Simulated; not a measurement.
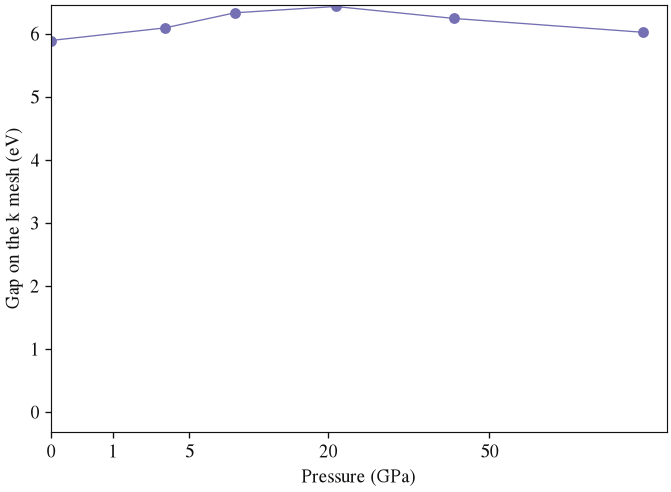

Smallest gap on the k mesh (the pressure axis goes as the square root).

System: CaF₂, space group P6_3/mmc (No. 194), 6 atoms in the cell; at the first point, a = 3.868 Å, c = 5.979 Å (hexagonal axes), relaxed at zero pressure beforehand. The cell is squeezed to set volumes, with shape and atoms relaxed at each and kept in this structure, whether or not it stays the stable one. Method: PBE, all-electron LAPW, no spin polarisation, no spin-orbit coupling, 10×10×7 k mesh, Fermi-Dirac smearing of 0.08 eV.

How does the gap change along the series?

The gap first widens from 5.89 eV to 6.43 eV at 21 GPa, then narrows to 6.02 eV at 91 GPa.

| pressure | gap (eV) | V/V0 |
| --- | --- | --- |
| 0 GPa | 5.89 | 1.00 |
| 3 GPa | 6.09 | 0.94 |
| 9 GPa | 6.33 | 0.88 |
| 21 GPa | 6.43 | 0.80 |
| 42 GPa | 6.24 | 0.72 |
| 91 GPa | 6.02 | 0.62 |

LDA, GGA and most meta-GGA functionals understate gaps. The usual form of CaF2 is fluorite. A mesh with an odd division misses points of the zone boundary, where band edges can lie.

Timing: 6 timed runs behind this (inputs of 6 atoms) took 13 to 23 s of wall time each (median 15 s), on 2 threads of Intel Xeon 6975P-C (Granite Rapids). Launch command: `dft run input.yaml --threads 2 --pin off --max-ram 5120MiB --backend cpu --events-out ev --progress --plain --runs-dir out`. The hosts were shared, and the program was a development build.
